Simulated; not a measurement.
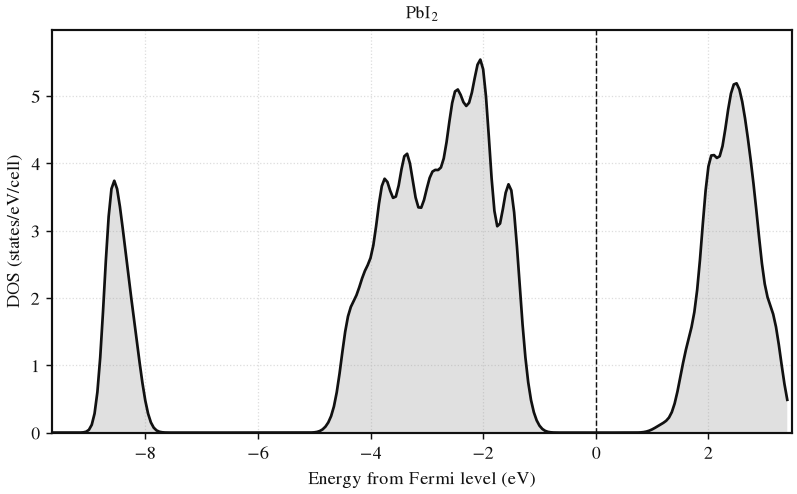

Density of states of PbI₂, space group C2/m, 3 atoms in the cell, 1T (CdI2) bulk type, uniaxial (x) strain −3.0%. Method: DFT, PBE, plane waves, PAW, no spin polarisation, 6×6×4 k mesh, 420 eV cutoff, Fermi-Dirac smearing of 0.02 eV. Energies are counted from the Fermi level. The curve is built from the levels of the k mesh with Gaussians 0.3 eV wide, which also blur the band edges.

There is a gap; over the k points computed it is 2.19 eV (direct among those points). The upper group of valence states starts about 3.6 eV under the valence-band top (which lies at −1.1 eV on this axis), with a gap beneath it; it holds about 12 electrons a cell. Within the window shown, the tallest peak of the filled states lies 1.0 eV under the valence-band top, at about 5.5 states per eV and cell.

Spin-orbit coupling is left out, which matters for Pb and I.

Time and hardware: the PBE single point behind this (3 atoms in its input) took 11 s of wall time on 2 threads of Arm Neoverse N1. The host was shared, and the program was a development build.
